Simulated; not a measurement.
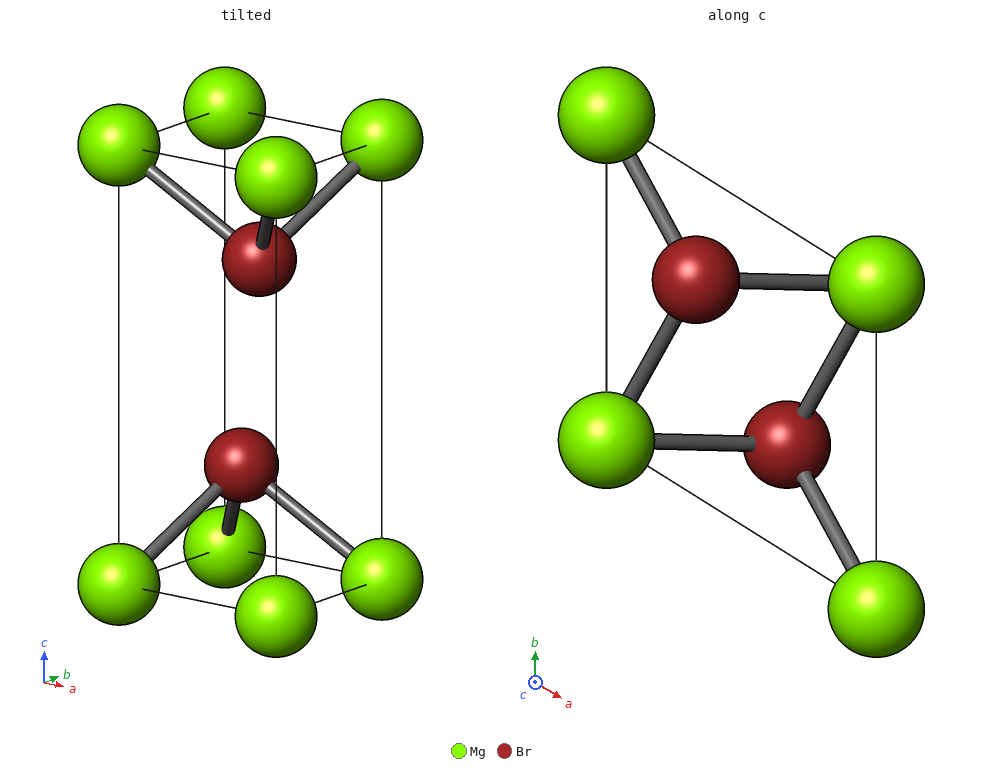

Structure drawing (ball-and-stick), viewed slightly off an axis and along the c axis. One unit cell is outlined, and atoms on its boundary appear in each equivalent place.

MgBr₂, a = 3.829 Å, b = 3.908 Å, c = 6.269 Å, α = 90.00°, β = 90.00°, γ = 122.06°. Strictly the space group is P-1 (No. 2, within 0.01 Å). It is a distorted form of a primitive hexagonal structure, space group P-3m1 (No. 164) within 0.45 Å: cadmium iodide (CdI₂, 1T) type. The cell started as a structure type filled with these elements by a generator (whether the compound takes this form wasn't checked). The cell was then strained or its atoms displaced on purpose. A calculation with the program used it as input.

This one geometry was computed with an electronic-structure code (DFT, plane waves, PAW) at three levels of theory: r2SCAN, HSE06 and PBE.

Q: How does the band gap change with the level of theory?

A: PBE: a gap of 4.33 eV, direct; r2SCAN: a gap of 5.17 eV, direct; HSE06: a gap of 5.55 eV, direct.

Q: Collect the results in a table.

A:
| level | cutoff (eV) | k-mesh of the run's cell | gap (eV) | pressure (GPa) |
| --- | --- | --- | --- | --- |
| r2SCAN | 500 | 12×12×4 | 5.17 | 0.7 |
| HSE06 | 420 | 6×6×4 | 5.55 | 0.8 |
| PBE | 420 | 12×12×4 | 4.33 | 1.8 |

Gaps are taken on the k-mesh or band path of each run.

Wall times with 3 atoms in the input: PBE single point, 5.7 s; r2SCAN single point, 14 s; HSE06 single point, 70 s. They ran on 4 threads (processor not recorded). This isn't a like-for-like benchmark. The program was a development build.
